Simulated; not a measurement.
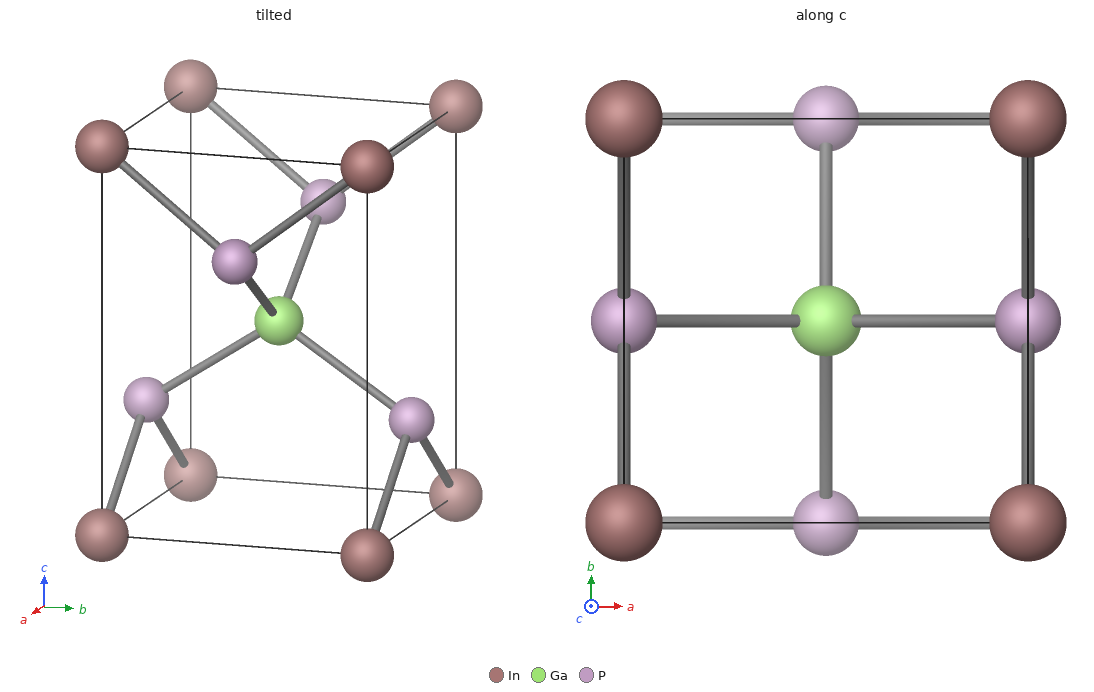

Structure drawing (ball-and-stick), viewed slightly off an axis and along the c axis. The lines enclose the conventional unit cell; boundary atoms appear with their images. Cell: a = 4.04 Å, b = 4.04 Å, c = 5.77 Å, α = 90.00°, β = 90.00°, γ = 90.00°.

Source of the structure: a structure type filled with these elements by a generator (whether the compound takes this form wasn't checked). Earlier steps of the study may have refined or changed the cell and positions. The program was used for an electronic-structure calculation on it.

> Explain the picture.

The solid is InGaP$_{2}$. The lattice is primitive tetragonal and the space group P-4m2 (No. 115). Atoms per cell: 4 (1 In, 1 Ga, 2 P). Each In atom has four P in a tetrahedral arrangement at about 2.6 Å around it. The coordination shell of Ga holds four P in a tetrahedral arrangement at about 2.4 Å. The coordination shell of P holds two In and two Ga in a tetrahedral arrangement (about 2.6 Å to In, 2.4 Å to Ga). The bonds build a three-dimensional framework.

Electronic-structure method: unnamed code, DFT PBEsol, scalar-relativistic, plane waves, PAW. Parameters: a basis cut at 420 eV, an 8×8×6 mesh of k-points, Gaussian smearing of 0.02 eV, no spin polarisation.

> Is the electronic structure metallic or gapped?

A semiconductor at this level, with a gap of 0.67 eV, direct.

> What net charge does each kind of atom have (Bader)?

In +0.82 e; Ga +0.81 e; P -0.81 e.

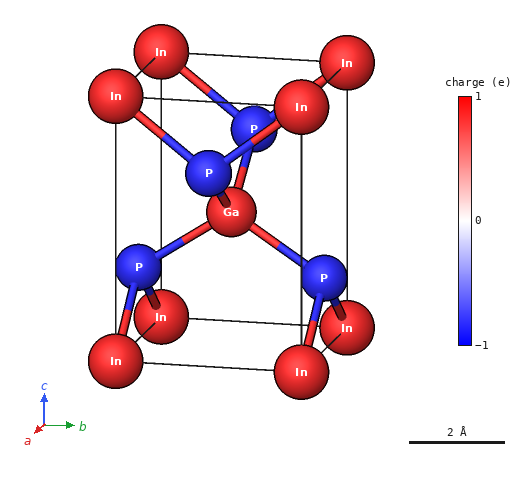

The atoms coloured by those charges. The run's cell of 4 atoms is drawn.

> Is the structure in equilibrium?

No. The largest force is 0.02 eV/Å. The pressure is -2.7 GPa, so the cell would contract.

The PBEsol single point behind this (4 atoms in its input) took 84 s (wall time) on one thread of Arm Neoverse V2, with a peak memory of 0.5 GiB. Command: `dft run input.yaml --threads 1 --pin off --max-ram 3072MiB --backend cpu --events-out ev --progress --plain --runs-dir out`. The host was shared, and the program was a development build.
